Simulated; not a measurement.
# Ta: 5 runs along one coordinate

System: Ta (P6₃/mmc, 4 atoms in the cell).
Method: DFT, PBEsol, plane waves (420 eV) with PAW, scalar-relativistic, no spin polarisation.

The 5 runs differ only in the geometry, by an even scaling of the cell at fixed fractional positions.

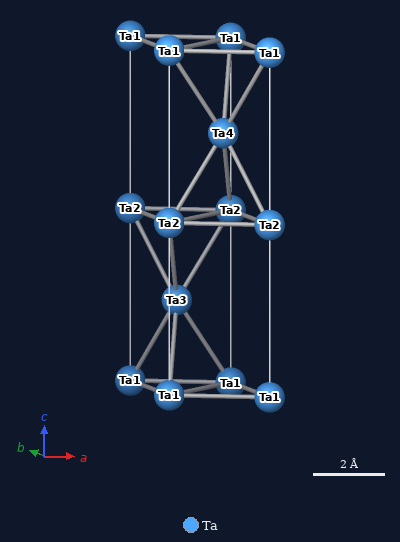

Figure 1. The structure of run 3 (ball-and-stick view of the cell of the calculation, seen slightly off an axis; atoms are numbered from 1 in the order of the input).

**Input of run 3**
```yaml
crystal:
  lattice:
    - [2.8584714595, 0.0, 0.0]
    - [-1.4292357298, 2.4755088999, 0.0]
    - [0.0, 0.0, 9.8623877115]
  atoms:
    - { symbol: Ta, position: [0.0, 1.0, 1.0] }
    - { symbol: Ta, position: [1.0, 1.0, 0.5] }
    - { symbol: Ta, position: [0.3333333333, 0.6666666667, 0.25] }
    - { symbol: Ta, position: [0.6666666667, 0.3333333333, 0.75] }
hamiltonian:
  xc: pbesol
  pseudopotentials:
    kind: paw
    paw:
      Ta: "pseudopotentials/Ta.paw"
basis:
  ecutwfc: 420
  fft_grid_basis: typed
kpoints:
  mp_grid: { grid: [14, 14, 4], shift: [0, 0, 0] }
magnetization:
  spin_polarized: false
scf:
  occupations: { method: fermi_dirac, width: 0.1 }
  lower_state_search: "off"
output:
  stress: true
```

Run 4 differs from it as follows:
```diff
-    - [2.8584714595, 0.0, 0.0]
-    - [-1.4292357298, 2.4755088999, 0.0]
-    - [0.0, 0.0, 9.8623877115]
+    - [2.9729301208, 0.0, 0.0]
+    - [-1.4864650604, 2.5746330083, 0.0]
+    - [0.0, 0.0, 10.2572965677]
```

**Results, with one run withheld**

```csv
run,volume per atom (Å³),"free energy per atom, from the lowest run given (meV)",pressure (GPa)
1,15.993,180.27,32.34
2,16.720,63.58,19.50
3,17.447,0.00,8.86
4,19.628,?,?
5,20.355,117.48,−18.42
```

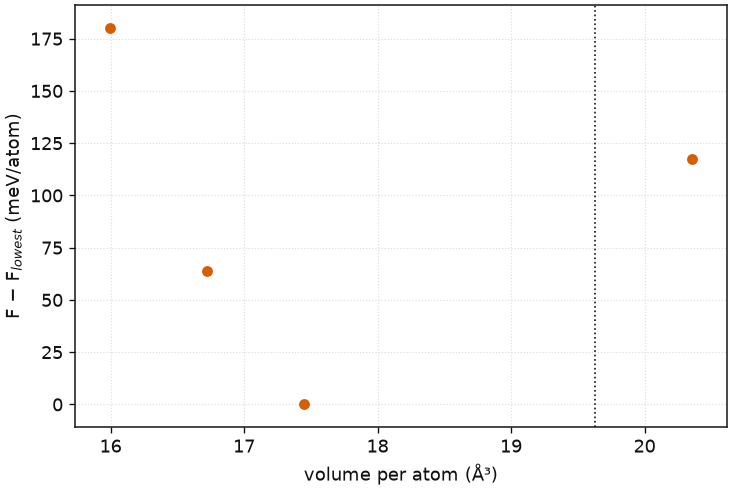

Figure 2. Free energy per atom of the runs given; the dotted line marks run 4.

What should run 4 give?

A quadratic polynomial in V^(−2/3) (the Birch–Murnaghan form), fitted to the 4 runs given, misses them by at most 0.37 meV per atom. With x = V^(−2/3) − 0.14832 Å⁻², it reads F = −2.8257 + 8710.4 x + 1.2123e+06 x² (meV per atom). At run 4 it gives 46.08 meV per atom, and the run itself gives 44.96. The slope of the fit gives a pressure −dF/dV of −13.23 GPa there, and the run prints −13.39 GPa. The two needn't agree exactly: the fit is approximate, and the printed stress carries an error of its own. The fit has its minimum at 18.162 Å³ per atom, where V d²F/dV² gives 199 GPa. Cell shape and fractional positions are held, so this is the stiffness under even scaling; the relaxed bulk modulus wasn't computed.

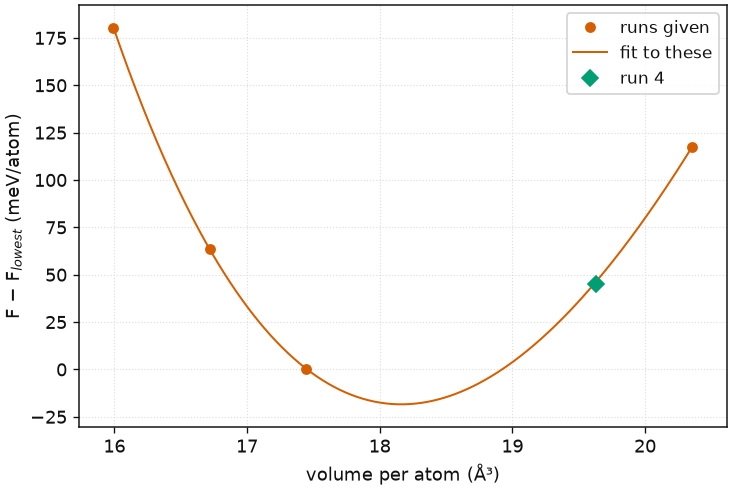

Figure 3. The fit and the withheld run.

**Output, shortened to warnings, some set-up lines, iterations and results (run 4)**
```
Warning: [file] the record states the generating functional pbe (its physics header spells it `PBE`), which answers neither for hamiltonian.xc's functional nor for the pbesol family's — results may be inconsistent (PPs are generated against a specific XC)
Basis set: ecut = 420 eV, 1511 PW (Γ)
Symmetry: 24 space group operations
k-points: 72 of 784
Initial density: superposition of atomic densities (neutral atoms: chi_scale 0, normalization atom), corrected by the library's trained network
[...]
SCF iter   1: F=—  HF=-39224.718445 eV  |F-HF|=—  |Δ(HF+E_count)|=         —  Δρ=5.47e-3  dr2=6.98e-2  ethr=1.77e-3  ⟨swp⟩=4.2  Hψ=9079  notcnv=0
SCF iter   2: F=—  HF=-39224.712926 eV  |F-HF|=—  |Δ(HF+E_count)|=   5.52e-3  Δρ=2.84e-3  dr2=1.49e-2  ethr=1.34e-4  ⟨swp⟩=1.0  Hψ=2880  notcnv=0
SCF iter   3: F=—  HF=-39224.711539 eV  |F-HF|=—  |Δ(HF+E_count)|=   1.39e-3  Δρ=4.56e-4  dr2=1.37e-4  ethr=2.87e-5  ⟨swp⟩=1.3  Hψ=2338  notcnv=0
SCF iter   4: F=—  HF=-39224.711502 eV  |F-HF|=—  |Δ(HF+E_count)|=   3.67e-5  Δρ=7.34e-5  dr2=4.27e-6  ethr=2.64e-7  ⟨swp⟩=2.0  Hψ=2973  notcnv=0
SCF iter   5: F=—  HF=-39224.711499 eV  |F-HF|=—  |Δ(HF+E_count)|=   2.52e-6  Δρ=1.40e-5  dr2=1.23e-7  ethr=8.22e-9  ⟨swp⟩=2.0  Hψ=3040  notcnv=0
SCF iter   6: F=-39224.711499 eV  HF=-39224.711499 eV  |F-HF|=4.95e-10  |Δ(HF+E_count)|=   4.69e-9  Δρ=2.34e-6  dr2=2.98e-9  ethr=1.92e-10  ⟨swp⟩=4.0  Hψ=7124  notcnv=0
SCF 1 converged in 6 iterations: F = -39224.711499 eV  dr2 = 2.98e-9
SCF converged after 6 iterations
Free energy (F): -39224.711499 eV
Harris-Foulkes:  -39224.711499 eV  (|F-HF|=4.95e-10)
Internal energy: -39224.547407 eV  (E = F + TS)
E sigma→0 (E₀):  -39224.629453 eV
Entropy (-TS):   -0.164093 eV (-41.023 meV/atom)
Fermi energy:    17.103714 eV
--- Per-component energies (eV) ---
  E_band       = -514.637899
  E_kinetic    = 1452.871316
  E_local      = -2401.765581  (includes V_loc(G=0)·N_el)
  E_nonlocal   = 66.195893
  E_hartree    = 817.325072
  E_xc         = -863.161176
  E_vxc        = -808.983501  (∫ρ·V_xc dr)
  E_paw        = -33087.885091  (= ΣΔE_a)
  E_vpaw       = -457.605843  (= ΣTr[D̂ρ^β])
  E_aug_tail   = 0.000538  (compensation charges beyond the density's cutoff)
  E_ewald      = -5208.982963
  E_core_change = 0.854586  (= ΣΔE_core)
  E_smearing   = -0.164093  (= −TS)
  E_closure    = -0.000000  (closes the sum)
  Σ components = -39224.711499   (vs F -39224.711499, Δ=0.00e0)
--- Stress (GPa, compression-positive) ---
      -13.333286      -0.000000       0.000000
        0.000000     -13.333286       0.000000
        0.000000       0.000000     -13.509631
  P = ⅓ Tr σ = -13.3921 GPa (-133.921 kbar)
```

The program warns: the PAW datasets were made with another functional. Spin–orbit coupling is left out, which matters for Ta.

Time and hardware: 5 timed runs behind this (PBEsol equation of state; inputs of 4 atoms) needed 3.1 to 3.7 s of wall time each (median 3.5 s), on 2 threads (processor not recorded). The program was a development build.
